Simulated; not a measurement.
# Geometry relaxation, with input and output: CsSn (part 1 of 2)

The run: geometry relaxation of CsSn (P6₃mc, 4 atoms in the cell). Method and program: DFT PBE, scalar-relativistic, plane waves, PAW, no spin polarisation.

The structure was made by swapping elements on the sites of another compound; it need not be a known phase. It belongs to a series of runs on one base structure; here: wurtzite type (P6_3mc, No. 186). Figures and captions count atoms from 1; the log counts them from 0 in places.

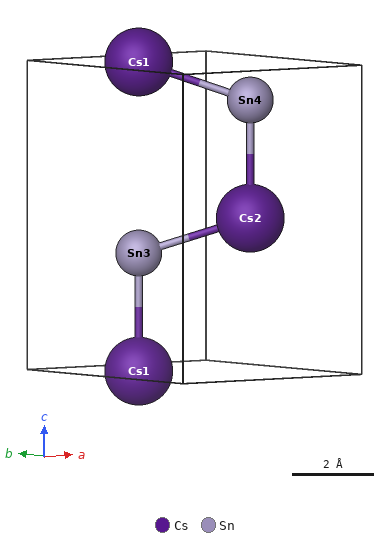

*The input geometry (ball-and-stick view of the cell of the calculation, seen at an oblique angle; atoms are numbered from 1 in the order of the input).*

Near neighbours in the crystal (not all of them lie inside the picture): Cs has 4 Sn at 2.94 to 2.96 Å; Sn has 4 Cs at 2.94 to 2.96 Å.

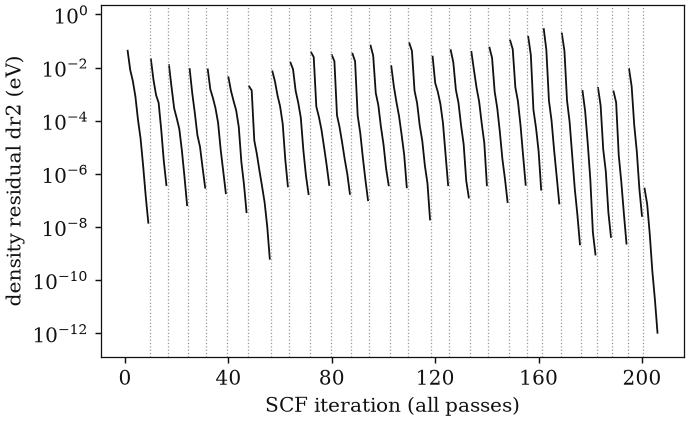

*Convergence of the self-consistent field: density residual dr2 against the SCF iteration. The dotted lines part the SCF passes of the relaxation: geometry steps, rejected trials and re-solves on a re-selected basis.*

The 28 passes take 6 to 9 iterations each, 206 in all.

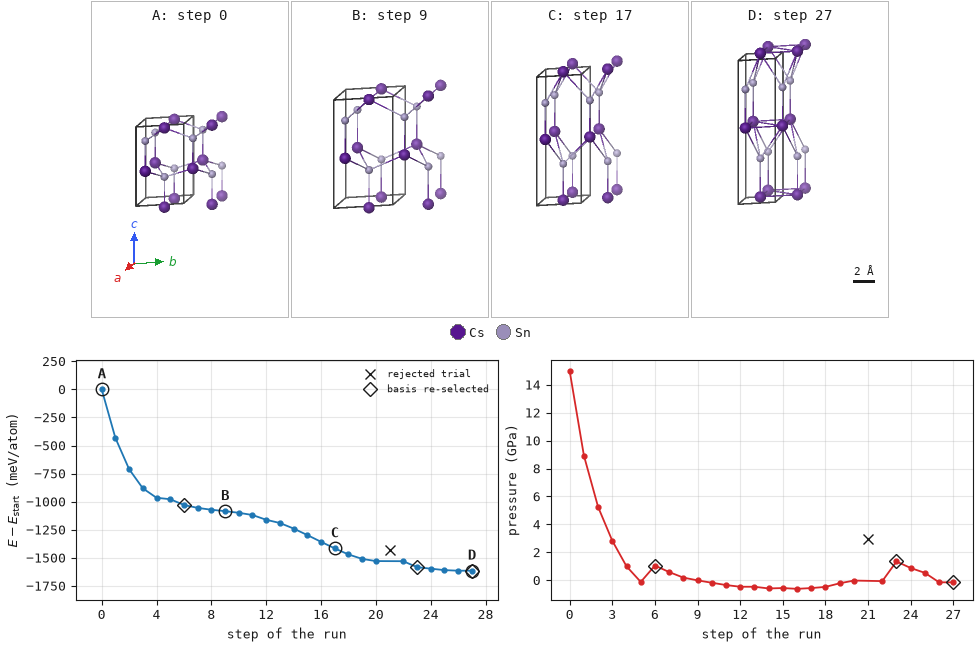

*Frames of the relaxation (ball-and-stick view of the cell of the calculation, repeated 2 × 2 × 1, seen slightly off an axis) above the curves, on which the letters mark them (the first geometry is step 0 here and step 1 in the log).*

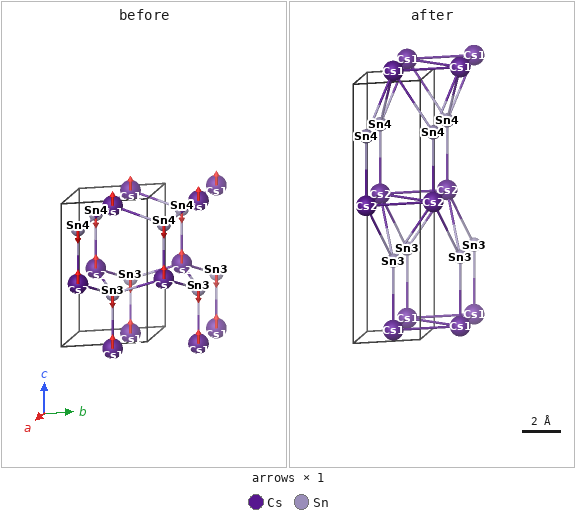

*Before (left) and after (right) the relaxation, at one scale (ball-and-stick view of the cell of the calculation, repeated 2 × 2 × 1, seen slightly off an axis). The red arrows give the displacements (without the part carried along by the change of the cell), at true length.*

The largest moves relative to the cell, 0.80 Å, are those of Cs1, Cs2, Sn3 and Sn4. Largest moves by element: Cs 0.80 Å, Sn 0.80 Å. The volume changes by +9.9 %, with a = b 4.833 → 3.765 Å (−22.1 %), c 7.740 → 14.024 Å (+81.2 %). Among the contacts that change: Cs1–Cs1 4.833 → 3.765 Å, Cs1–Sn4 2.936 → 3.906 Å, Cs1–Sn3 2.957 → 3.767 Å. Among the angles that change: Cs2–Sn3–Cs2 110.8° → 57.6°, Sn4–Cs1–Sn4 110.8° → 57.6°, Cs1–Sn3–Cs2 108.1° → 146.2°. The space group stays P6_3mc (No. 186). Over 24 geometry steps the energy falls by 1615 meV per atom. Largest force component: 0.045 eV/Å at the start, 0.0025 eV/Å at the end. Pressure: 14.97 GPa at the start and −0.15 GPa at the end. The line search rejected the trial step at point 21 (counted from 0) and went back. 2 further SCFs at an unchanged geometry re-selected the plane-wave basis for the new cell. The energy change given includes the shifts at the re-selections in mid-walk, which come without any move. A last SCF at the same geometry on a re-selected plane-wave basis shifts the energy by −0.1 meV per atom. (Atoms are counted from 1 in the order of the input.)

These pictures come from the run below.

Input:
```yaml
crystal:
  lattice:
    - [4.8330872328, 0.0, 0.0]
    - [-2.4165436163, 4.1855763223, 0.0]
    - [0.0, 0.0, 7.7400225332]
  atoms:
    - { symbol: Cs, position: [0.3333333333, 0.6666666667, 0.0] }
    - { symbol: Cs, position: [0.6666666667, 0.3333333333, 0.5] }
    - { symbol: Sn, position: [0.3333333333, 0.6666666667, 0.3821] }
    - { symbol: Sn, position: [0.6666666667, 0.3333333333, 0.8821] }
basis:
  ecutwfc: 420
kpoints:
  mp_grid: { grid: [6, 6, 2] }
hamiltonian:
  xc: pbe
scf:
  occupations: { method: gaussian, width: 0.1 }
  lower_state_search: "off"
output:
  forces: true
  stress: true
  eigenvalues: true
relax:
  adjacent_minimum: "off"
  f_tol: 0.04
  max_steps: 70
  cell: { stress_tol: 0.4 }
```

Launch command:
```bash
dft run input.yaml --threads 1 --pin off --max-ram 2560MiB --backend cpu --events-out ev --progress --plain --runs-dir out
```

Output:
```
Engine: dft, aarch64-unknown-linux-gnu
Pseudopotentials: kind: paw
Pseudopotential: Cs, paw, valence charge 9, recommended cutoff 420 eV (normal), Cs.paw
Pseudopotential: Sn, paw, valence charge 14, recommended cutoff 420 eV (normal), Sn.paw
Functional definition: PBE
  parameter kappa = 0.804
  parameter beta = 0.06672455060314922
  exchange = pbe_x(kappa = kappa, mu = beta*pi^2/3)
  correlation = pbe_c(beta = beta)
Crystal: 4 atoms, lattice volume = 156.575 Å³
Basis set: ecut = 420 eV, 3001 PW (Γ), exchange–correlation on 72×72×108 points (8 copies of the dense FFT grid, shifted against one another)
Bands: 28, of which v1, the nominal top of the filled ones, is band 23 counted from 1 (22 counted from 0)
Symmetry: 12 space group operations
Space group: P63mc (ITA 186), of the structure as read, at distance tolerance 5.4e-5 Å
k-points: 14 of 72
Non-local potential: Cs, projectors of the file, l = 0: 3, l = 1: 2, l = 2: 2, l = 3: 2
Non-local potential: Sn, projectors of the file, l = 0: 2, l = 1: 2, l = 2: 2, l = 3: 2
PAW form: soft (Blöchl's): semilocal exchange-correlation on the pseudo side does not see the compensation charge
PAW one-centre angular grid: Cs, 194 points (default); XC on 64 Gauss nodes
PAW one-centre angular grid: Sn, 590 points (default); XC on 64 Gauss nodes
Initial density: superposition of atomic densities (neutral atoms: chi_scale 0, normalization atom), corrected by the library's trained network
Initial wavefunctions: pseudopotential atomic-orbital guess
Functional: x = pbe(κ = 0.804, μ = 0.2195149727645171), c = pbe(β = 0.06672455060314922)
SCF iter   1: F=—  HF=-23382.245132 eV  |F-HF|=—  |Δ(HF+E_count)|=         —  Δρ=3.94e-3  dr2=4.33e-2  ethr=1.77e-3  ⟨swp⟩=7.4  Hψ=1953  notcnv=0
preconditioner: auto → LDOS  [metal: Δε(μ)=0.082 eV  Ē_g=8.100 eV  σ=0.100 eV  W_gap=0.39  n_scr=34 (ndim 8)  ℏωp=13.9 eV  f_vac=0.018  D(μ)=8.77/eV (n_scr^D=96)  β→1.0]
SCF iter   2: F=—  HF=-23382.245086 eV  |F-HF|=—  |Δ(HF+E_count)|=   4.66e-5  Δρ=2.01e-3  dr2=8.18e-3  ethr=9.42e-5  ⟨swp⟩=2.6  Hψ=877  notcnv=0  defer=2
SCF iter   3: F=—  HF=-23382.245076 eV  |F-HF|=—  |Δ(HF+E_count)|=   9.22e-6  Δρ=1.02e-3  dr2=3.17e-3  ethr=1.78e-5  ⟨swp⟩=2.0  Hψ=690  notcnv=0  defer=2
SCF iter   4: F=—  HF=-23382.244596 eV  |F-HF|=—  |Δ(HF+E_count)|=   4.80e-4  Δρ=5.48e-4  dr2=8.29e-4  ethr=6.90e-6  ⟨swp⟩=2.0  Hψ=685  notcnv=0  defer=2
SCF iter   5: F=—  HF=-23382.244427 eV  |F-HF|=—  |Δ(HF+E_count)|=   1.69e-4  Δρ=1.95e-4  dr2=1.10e-4  ethr=1.80e-6  ⟨swp⟩=2.1  Hψ=688  notcnv=0  defer=2
SCF iter   6: F=—  HF=-23382.244408 eV  |F-HF|=—  |Δ(HF+E_count)|=   1.96e-5  Δρ=8.16e-5  dr2=2.16e-5  ethr=2.38e-7  ⟨swp⟩=2.0  Hψ=669  notcnv=0  defer=2
SCF iter   7: F=—  HF=-23382.244417 eV  |F-HF|=—  |Δ(HF+E_count)|=   9.75e-6  Δρ=2.52e-5  dr2=2.01e-6  ethr=4.71e-8  ⟨swp⟩=2.9  Hψ=725  notcnv=0  defer=2
SCF iter   8: F=—  HF=-23382.244417 eV  |F-HF|=—  |Δ(HF+E_count)|=   8.72e-8  Δρ=7.80e-6  dr2=1.45e-7  ethr=4.36e-9  ⟨swp⟩=2.9  Hψ=709  notcnv=0  defer=2
SCF iter   9: F=-23382.244417 eV  HF=-23382.244417 eV  |F-HF|=2.24e-9  |Δ(HF+E_count)|=   1.64e-8  Δρ=2.61e-6  dr2=1.45e-8  ethr=2.17e-10  ⟨swp⟩=7.2  Hψ=1923  notcnv=0
SCF 1 converged in 9 iterations: F = -23382.244417 eV  dr2 = 1.45e-8
  greatest PAW one-centre occupation: 0.991 electrons in one spin orbital (limit 2), on the Sn atom at site 2 (counted from 0), in its partial waves of l = 2
relax step   1: F+E_penalty+E_count = -23382.24441726 eV  Δ(F+E_penalty+E_count) = +0.000e0 eV  max|allowed force component| = 4.510e-2 eV/Å  Δτ_max = 0.0000 Å  P = +14.970 GPa  Ω = 156.575 Å³  (9 SCF iters, dr2 threshold 1.00e-7 eV, accepted)
Crystal: 4 atoms, lattice volume = 180.381 Å³
Basis set: ecut = 420 eV, 3561 PW (Γ), exchange–correlation on 72×72×108 points (8 copies of the dense FFT grid, shifted against one another)
Initial density: handed on by an earlier stage of this run
Initial wavefunctions: those handed on with the density
iter 1 solved again at ethr=4.51e-5 eV; its pass at ethr=3.10e-3 eV (dr2=2.08e-2 eV) is discarded
SCF iter   1: F=—  HF=-23383.983376 eV  |F-HF|=—  |Δ(HF+E_count)|=         —  Δρ=2.83e-3  dr2=2.06e-2  ethr=4.51e-5  ⟨swp⟩=1.0  Hψ=2525  notcnv=0
preconditioner: auto → LDOS  [metal: Δε(μ)=0.047 eV  Ē_g=7.950 eV  σ=0.100 eV  W_gap=0.26  n_scr=34 (ndim 8)  ℏωp=13.0 eV  f_vac=0.038  D(μ)=10.34/eV (n_scr^D=98)  β→1.0]
SCF iter   2: F=—  HF=-23383.976792 eV  |F-HF|=—  |Δ(HF+E_count)|=   6.58e-3  Δρ=1.22e-3  dr2=3.47e-3  ethr=4.49e-5  ⟨swp⟩=2.0  Hψ=722  notcnv=0
SCF iter   3: F=—  HF=-23383.976023 eV  |F-HF|=—  |Δ(HF+E_count)|=   7.69e-4  Δρ=5.72e-4  dr2=9.30e-4  ethr=7.54e-6  ⟨swp⟩=2.0  Hψ=694  notcnv=0
SCF iter   4: F=—  HF=-23383.975924 eV  |F-HF|=—  |Δ(HF+E_count)|=   9.86e-5  Δρ=3.18e-4  dr2=4.71e-4  ethr=2.02e-6  ⟨swp⟩=2.0  Hψ=532  notcnv=0
SCF iter   5: F=—  HF=-23383.975825 eV  |F-HF|=—  |Δ(HF+E_count)|=   9.92e-5  Δρ=1.19e-4  dr2=4.56e-5  ethr=1.02e-6  ⟨swp⟩=2.1  Hψ=562  notcnv=0
SCF iter   6: F=—  HF=-23383.975821 eV  |F-HF|=—  |Δ(HF+E_count)|=   4.35e-6  Δρ=3.24e-5  dr2=3.01e-6  ethr=9.92e-8  ⟨swp⟩=3.0  Hψ=767  notcnv=0
SCF iter   7: F=-23383.975820 eV  HF=-23383.975820 eV  |F-HF|=4.60e-8  |Δ(HF+E_count)|=   3.60e-7  Δρ=1.12e-5  dr2=3.79e-7  ethr=8.70e-10  ⟨swp⟩=6.3  Hψ=2224  notcnv=0
SCF 2 converged in 7 iterations: F = -23383.975820 eV  dr2 = 3.79e-7
relax step   2: F+E_penalty+E_count = -23383.97582027 eV  Δ(F+E_penalty+E_count) = -1.731e0 eV  max|allowed force component| = 2.006e-2 eV/Å  Δτ_max = 0.0026 Å  P = +8.926 GPa  Ω = 180.381 Å³  energy of the carried Pulay correction = -1.794e-3 eV  (7 SCF iters, dr2 threshold 4.00e-7 eV, accepted)
[... from here on the SCF iterations and repeated set-up lines of each step are left out, up to the last step ...]
SCF 3 converged in 8 iterations: F = -23385.086118 eV  dr2 = 6.65e-8
relax step   3: F+E_penalty+E_count = -23385.08611837 eV  Δ(F+E_penalty+E_count) = -1.110e0 eV  max|allowed force component| = 1.634e-2 eV/Å  Δτ_max = 0.0049 Å  P = +5.244 GPa  Ω = 206.127 Å³  energy of the carried Pulay correction = -3.471e-3 eV  (8 SCF iters, dr2 threshold 4.00e-7 eV, accepted)
SCF 4 converged in 7 iterations: F = -23385.768838 eV  dr2 = 3.03e-7
relax step   4: F+E_penalty+E_count = -23385.76883789 eV  Δ(F+E_penalty+E_count) = -6.827e-1 eV  max|allowed force component| = 9.078e-3 eV/Å  Δτ_max = 0.0063 Å  P = +2.823 GPa  Ω = 233.864 Å³  energy of the carried Pulay correction = -5.036e-3 eV  (7 SCF iters, dr2 threshold 4.00e-7 eV, accepted)
SCF 5 converged in 8 iterations: F = -23386.105165 eV  dr2 = 1.87e-7
relax step   5: F+E_penalty+E_count = -23386.10516540 eV  Δ(F+E_penalty+E_count) = -3.363e-1 eV  max|allowed force component| = 8.817e-3 eV/Å  Δτ_max = 0.0074 Å  P = +0.996 GPa  Ω = 262.548 Å³  energy of the carried Pulay correction = -6.443e-3 eV  (8 SCF iters, dr2 threshold 4.00e-7 eV, accepted)
SCF 6 converged in 8 iterations: F = -23386.156926 eV  dr2 = 3.63e-8
relax step   6: F+E_penalty+E_count = -23386.15692642 eV  Δ(F+E_penalty+E_count) = -5.176e-2 eV  max|allowed force component| = 1.380e-2 eV/Å  Δτ_max = 0.0085 Å  P = -0.119 GPa  Ω = 281.364 Å³  energy of the carried Pulay correction = -7.271e-3 eV  (8 SCF iters, dr2 threshold 4.00e-7 eV, accepted)
SCF 7 converged in 9 iterations: F = -23386.362009 eV  dr2 = 6.40e-10
relax step   7: F+E_penalty+E_count = -23386.36200868 eV  Δ(F+E_penalty+E_count) = -2.051e-1 eV  max|allowed force component| = 1.314e-2 eV/Å  Δτ_max = 0.0000 Å  P = +1.054 GPa  Ω = 281.364 Å³  stress off target by 1.21e0 GPa  SCF on the basis re-selected at this cell (its energy is not comparable with the rows above)  (9 SCF iters)
SCF 8 converged in 7 iterations: F = -23386.465536 eV  dr2 = 3.39e-7
relax step   8: F+E_penalty+E_count = -23386.46553563 eV  Δ(F+E_penalty+E_count) = -1.035e-1 eV  max|allowed force component| = 2.287e-2 eV/Å  Δτ_max = 0.0157 Å  P = +0.587 GPa  Ω = 300.925 Å³  energy of the carried Pulay correction = -4.832e-4 eV  (7 SCF iters, dr2 threshold 4.00e-7 eV, accepted)
SCF 9 converged in 8 iterations: F = -23386.531863 eV  dr2 = 1.73e-7
relax step   9: F+E_penalty+E_count = -23386.53186294 eV  Δ(F+E_penalty+E_count) = -6.633e-2 eV  max|allowed force component| = 2.778e-2 eV/Å  Δτ_max = 0.0303 Å  P = +0.190 GPa  Ω = 322.904 Å³  energy of the carried Pulay correction = -1.066e-3 eV  (8 SCF iters, dr2 threshold 4.00e-7 eV, accepted)
SCF 10 converged in 8 iterations: F = -23386.581794 eV  dr2 = 3.83e-7
relax step  10: F+E_penalty+E_count = -23386.58179437 eV  Δ(F+E_penalty+E_count) = -4.993e-2 eV  max|allowed force component| = 8.626e-3 eV/Å  Δτ_max = 0.0595 Å  P = -0.008 GPa  Ω = 332.002 Å³  energy of the carried Pulay correction = -1.318e-3 eV  (8 SCF iters, dr2 threshold 4.00e-7 eV, accepted)
SCF 11 converged in 8 iterations: F = -23386.640588 eV  dr2 = 1.77e-7
relax step  11: F+E_penalty+E_count = -23386.64058836 eV  Δ(F+E_penalty+E_count) = -5.879e-2 eV  max|allowed force component| = 1.831e-2 eV/Å  Δτ_max = 0.0401 Å  P = -0.177 GPa  Ω = 337.342 Å³  energy of the carried Pulay correction = -1.469e-3 eV  (8 SCF iters, dr2 threshold 4.00e-7 eV, accepted)
SCF 12 converged in 7 iterations: F = -23386.719186 eV  dr2 = 1.02e-7
relax step  12: F+E_penalty+E_count = -23386.71918563 eV  Δ(F+E_penalty+E_count) = -7.860e-2 eV  max|allowed force component| = 2.053e-2 eV/Å  Δτ_max = 0.0400 Å  P = -0.343 GPa  Ω = 337.526 Å³  energy of the carried Pulay correction = -1.475e-3 eV  (7 SCF iters, dr2 threshold 4.00e-7 eV, accepted)
SCF 13 converged in 8 iterations: F = -23386.889388 eV  dr2 = 3.73e-7
relax step  13: F+E_penalty+E_count = -23386.88938765 eV  Δ(F+E_penalty+E_count) = -1.702e-1 eV  max|allowed force component| = 2.409e-2 eV/Å  Δτ_max = 0.0567 Å  P = -0.464 GPa  Ω = 320.044 Å³  energy of the carried Pulay correction = -9.875e-4 eV  (8 SCF iters, dr2 threshold 4.00e-7 eV, accepted)
SCF 14 converged in 7 iterations: F = -23387.004335 eV  dr2 = 3.13e-7
relax step  14: F+E_penalty+E_count = -23387.00433460 eV  Δ(F+E_penalty+E_count) = -1.149e-1 eV  max|allowed force component| = 1.284e-1 eV/Å  Δτ_max = 0.0054 Å  P = -0.464 GPa  Ω = 305.361 Å³  energy of the carried Pulay correction = -5.970e-4 eV  (7 SCF iters, dr2 threshold 4.00e-7 eV, accepted)
SCF 15 converged in 9 iterations: F = -23387.201445 eV  dr2 = 1.93e-8
relax step  15: F+E_penalty+E_count = -23387.20144451 eV  Δ(F+E_penalty+E_count) = -1.971e-1 eV  max|allowed force component| = 2.167e-1 eV/Å  Δτ_max = 0.0833 Å  P = -0.586 GPa  Ω = 285.307 Å³  energy of the carried Pulay correction = -9.382e-5 eV  (9 SCF iters, dr2 threshold 4.00e-7 eV, accepted)
SCF 16 converged in 7 iterations: F = -23387.434074 eV  dr2 = 3.77e-7
relax step  16: F+E_penalty+E_count = -23387.43407413 eV  Δ(F+E_penalty+E_count) = -2.326e-1 eV  max|allowed force component| = 8.886e-2 eV/Å  Δτ_max = 0.0174 Å  P = -0.557 GPa  Ω = 263.032 Å³  energy of the carried Pulay correction = +4.197e-4 eV  (7 SCF iters, dr2 threshold 4.00e-7 eV, accepted)
SCF 17 converged in 8 iterations: F = -23387.673929 eV  dr2 = 1.29e-7
relax step  17: F+E_penalty+E_count = -23387.67392871 eV  Δ(F+E_penalty+E_count) = -2.399e-1 eV  max|allowed force component| = 2.572e-2 eV/Å  Δτ_max = 0.0388 Å  P = -0.614 GPa  Ω = 242.588 Å³  energy of the carried Pulay correction = +8.444e-4 eV  (8 SCF iters, dr2 threshold 4.00e-7 eV, accepted)
SCF 18 converged in 7 iterations: F = -23387.908692 eV  dr2 = 3.73e-7
relax step  18: F+E_penalty+E_count = -23387.90869222 eV  Δ(F+E_penalty+E_count) = -2.348e-1 eV  max|allowed force component| = 3.138e-2 eV/Å  Δτ_max = 0.0153 Å  P = -0.559 GPa  Ω = 221.973 Å³  energy of the carried Pulay correction = +1.223e-3 eV  (7 SCF iters, dr2 threshold 4.00e-7 eV, accepted)
SCF 19 converged in 8 iterations: F = -23388.123690 eV  dr2 = 8.71e-8
relax step  19: F+E_penalty+E_count = -23388.12368953 eV  Δ(F+E_penalty+E_count) = -2.150e-1 eV  max|allowed force component| = 3.210e-2 eV/Å  Δτ_max = 0.0255 Å  P = -0.475 GPa  Ω = 202.236 Å³  energy of the carried Pulay correction = +1.535e-3 eV  (8 SCF iters, dr2 threshold 4.00e-7 eV, accepted)
SCF 20 converged in 7 iterations: F = -23388.282922 eV  dr2 = 3.88e-7
relax step  20: F+E_penalty+E_count = -23388.28292246 eV  Δ(F+E_penalty+E_count) = -1.592e-1 eV  max|allowed force component| = 3.373e-2 eV/Å  Δτ_max = 0.0109 Å  P = -0.217 GPa  Ω = 182.938 Å³  energy of the carried Pulay correction = +1.791e-3 eV  (7 SCF iters, dr2 threshold 4.00e-7 eV, accepted)
SCF 21 converged in 6 iterations: F = -23388.359927 eV  dr2 = 2.55e-7
relax step  21: F+E_penalty+E_count = -23388.35992681 eV  Δ(F+E_penalty+E_count) = -7.700e-2 eV  max|allowed force component| = 8.526e-2 eV/Å  Δτ_max = 0.0244 Å  P = -0.021 GPa  Ω = 165.427 Å³  energy of the carried Pulay correction = +1.978e-3 eV  (6 SCF iters, dr2 threshold 4.00e-7 eV, accepted)
SCF 22 converged in 7 iterations: F = -23387.954383 eV  dr2 = 7.71e-8
relax step  22: F+E_penalty+E_count = -23387.95438311 eV  Δ(F+E_penalty+E_count) = +4.055e-1 eV  max|allowed force component| = 1.135e0 eV/Å  Δτ_max = 0.0745 Å  P = +2.962 GPa  Ω = 146.073 Å³  energy of the carried Pulay correction = +2.138e-3 eV  (7 SCF iters, dr2 threshold 4.00e-7 eV, rejected (line search))
SCF 23 converged in 8 iterations: F = -23388.364236 eV  dr2 = 2.23e-9
relax step  23: F+E_penalty+E_count = -23388.36423558 eV  Δ(F+E_penalty+E_count) = -4.309e-3 eV  max|allowed force component| = 1.492e-2 eV/Å  Δτ_max = 0.0035 Å  P = -0.061 GPa  Ω = 163.596 Å³  energy of the carried Pulay correction = +1.996e-3 eV  (8 SCF iters, accepted)
SCF 24 converged in 6 iterations: F = -23388.577818 eV  dr2 = 9.20e-10
relax step  24: F+E_penalty+E_count = -23388.57781782 eV  Δ(F+E_penalty+E_count) = -2.136e-1 eV  max|allowed force component| = 1.205e-2 eV/Å  Δτ_max = 0.0000 Å  P = +1.346 GPa  Ω = 163.596 Å³  stress off target by 4.07e0 GPa  SCF on the basis re-selected at this cell (its energy is not comparable with the rows above)  (6 SCF iters)
SCF 25 converged in 6 iterations: F = -23388.629890 eV  dr2 = 4.23e-9
relax step  25: F+E_penalty+E_count = -23388.62989034 eV  Δ(F+E_penalty+E_count) = -5.207e-2 eV  max|allowed force component| = 3.273e-2 eV/Å  Δτ_max = 0.0027 Å  P = +0.877 GPa  Ω = 166.411 Å³  energy of the carried Pulay correction = -1.250e-4 eV  (6 SCF iters, dr2 threshold 4.00e-7 eV, accepted)
SCF 26 converged in 6 iterations: F = -23388.681999 eV  dr2 = 2.37e-9
relax step  26: F+E_penalty+E_count = -23388.68199929 eV  Δ(F+E_penalty+E_count) = -5.211e-2 eV  max|allowed force component| = 2.186e-2 eV/Å  Δτ_max = 0.0018 Å  P = +0.530 GPa  Ω = 166.842 Å³  energy of the carried Pulay correction = -1.325e-4 eV  (6 SCF iters, dr2 threshold 4.00e-7 eV, accepted)
SCF 27 converged in 6 iterations: F = -23388.702442 eV  dr2 = 2.62e-8
```

The PBE cell relaxation behind this (4 atoms in its input) took 4 min of wall time on one thread of Arm Neoverse V2, with a peak memory of 0.46 GiB. The host was shared with other jobs. The program was a development build.
